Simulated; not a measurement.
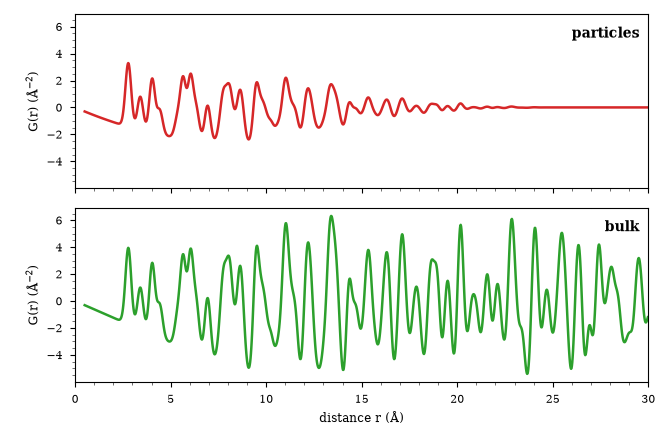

Simulated X-ray pair distribution function, G(r) = R(r)/r − 4πρ₀r, summed over the atomic distances of the structure with each pair weighted by the product of the atomic numbers (X-ray weights at Q = 0); every distance is a Gaussian of σ = 0.15 Å, for spherical particles of As with the bulk structure: the bulk G(r) is multiplied by the envelope of a sphere of diameter D, 1 − 3r/2D + r³/2D³, with no surface relaxation. The number density is 0.0493 atoms per Å³. Basis of the simulation: the end point of a relaxation with the program, DFT PBE, scalar-relativistic, plane waves, PAW; the starting structure was generated, so it need not be a known form of this composition.

Q: Estimate the particle diameter.

A: About 25 Å (2.5 nm): the signal is half of the bulk amplitude at r ≈ 8.7 Å and vanishes at r = D, fading from view somewhat earlier.

Q: Roughly how many atoms does one particle hold?

A: About 400 (number density 0.0493 Å⁻³ times πD³/6).

The PBE cell relaxation behind this (2 atoms in its input) took 3.4 min of wall time on one thread (processor not recorded). The program was a development build.
